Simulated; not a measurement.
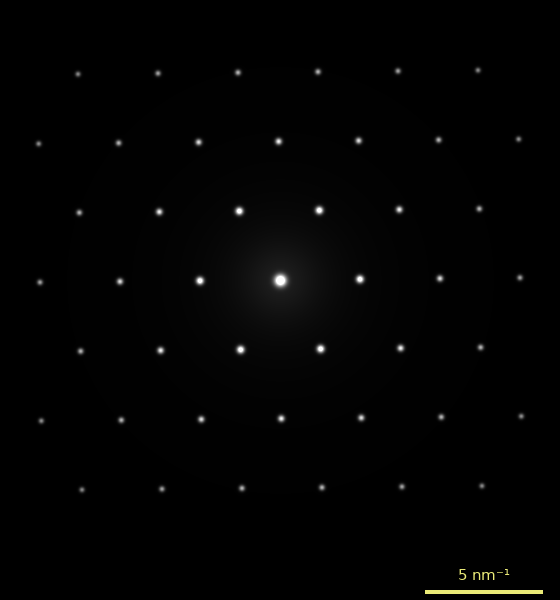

Kinematic zone-axis pattern, calculated for 200 keV electrons with B = 0.5 Å².

Phase: Bi, space group Im-3m (No. 229), a = 4.136 Å. Structure: the input geometry of an electronic-structure calculation (not necessarily at equilibrium); the starting structure was generated, so it need not be a known form of this composition.

```cif
data_structure
_symmetry_space_group_name_H-M 'Im-3m'
_symmetry_Int_Tables_number 229
_cell_length_a 4.1364
_cell_length_b 4.1364
_cell_length_c 4.1364
_cell_angle_alpha 90.000
_cell_angle_beta 90.000
_cell_angle_gamma 90.000
_cell_volume 70.77
loop_
_atom_site_label
_atom_site_type_symbol
_atom_site_symmetry_multiplicity
_atom_site_Wyckoff_symbol
_atom_site_fract_x
_atom_site_fract_y
_atom_site_fract_z
_atom_site_occupancy
Bi1 Bi 2 a 0.00000 0.00000 0.00000 1
```

> Which low-index zone axis gives this pattern?

The spots form a hexagonal net with both shortest vectors at d = 2.92 Å, 60.0° apart. They index as -1 1 0 and -1 0 1, so the zone axis is [111] (or an equivalent direction of <111>).

> List the strongest reflections.

Strongest reflections with d > 0.90 Å, one of each family (|F|² from tabulated Gaussian fits of the electron scattering factors, times a small damping for the curvature of the Ewald sphere):

```csv
hkl,d (Å),I (strongest = 100)
1 0 -1,2.925,100
2 -1 -1,1.689,40
2 0 -2,1.462,29
3 -1 -2,1.105,15
3 0 -3,0.975,10
```

Cost: the PBE single point behind this needed 0.34 s of wall time on 4 threads (processor not recorded). The program was a development build.
